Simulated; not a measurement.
System: Sr (space group P6_3/mmc).

Method: plane-wave DFT, scalar-relativistic PAW made under PBE with cores redone for the functional, no dispersion; the given relaxed cell is scaled uniformly, energy at zero smearing counts from the unscaled cell, pressure at the given Fermi-Dirac smearing is positive in compression. All runs: no spin polarisation.

- wave cutoff: 420 eV
- smearing width: 0.1 eV

Settings that differ: BLYP: k mesh 10×10×5; revPBE: k mesh 10×10×5; RPBE: k mesh 10×10×5; LDA: k mesh 10×10×6; V(given) differs: BLYP 56.75 Å³/atom, revPBE 57.93 Å³/atom, RPBE 58.72 Å³/atom, LDA 49.00 Å³/atom.

Predict the pressure against V/V(given), with one curve for each functional. The cases: BLYP; revPBE; RPBE; LDA.

The fitted equilibrium volumes, smallest first, are LDA 48.76, BLYP 56.65, revPBE 57.92, RPBE 58.75 Å³/atom. The fitted bulk moduli, smallest first, are BLYP 10.3, RPBE 10.8, revPBE 10.9, LDA 13.1 GPa. For BLYP, the pressure falls from 1.65 GPa at V/V(given) 0.88 to −0.97 GPa at 1.12, and changes sign near 1.00. For revPBE, the pressure falls from 1.71 GPa at V/V(given) 0.88 to −1.03 GPa at 1.12, and changes sign near 1.00. For RPBE, the pressure falls from 1.70 GPa at V/V(given) 0.88 to −1.02 GPa at 1.12, and changes sign near 1.00.

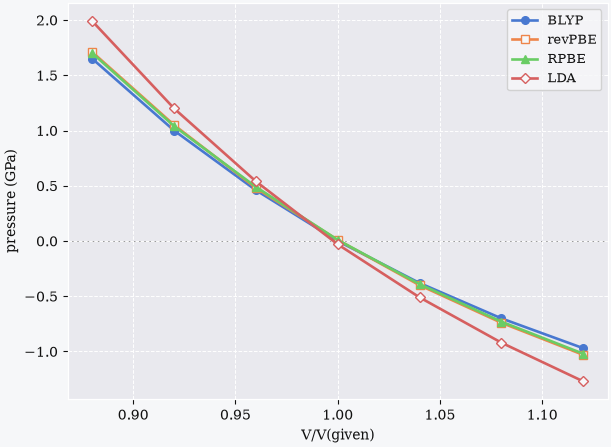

Timing: 28 timed runs behind this (inputs of 2 atoms) needed 0.81 to 4.2 s of wall time each (median 1.7 s), on 2 threads of various Arm Neoverse and Intel Xeon processors (where recorded). Of these: revPBE equation of state (7 runs), 0.81 to 1.7 s each; BLYP equation of state (7 runs), 1.4 to 3.6 s each. Each time covers all that its run computed. Some hosts were shared with other jobs. The program was a development build.
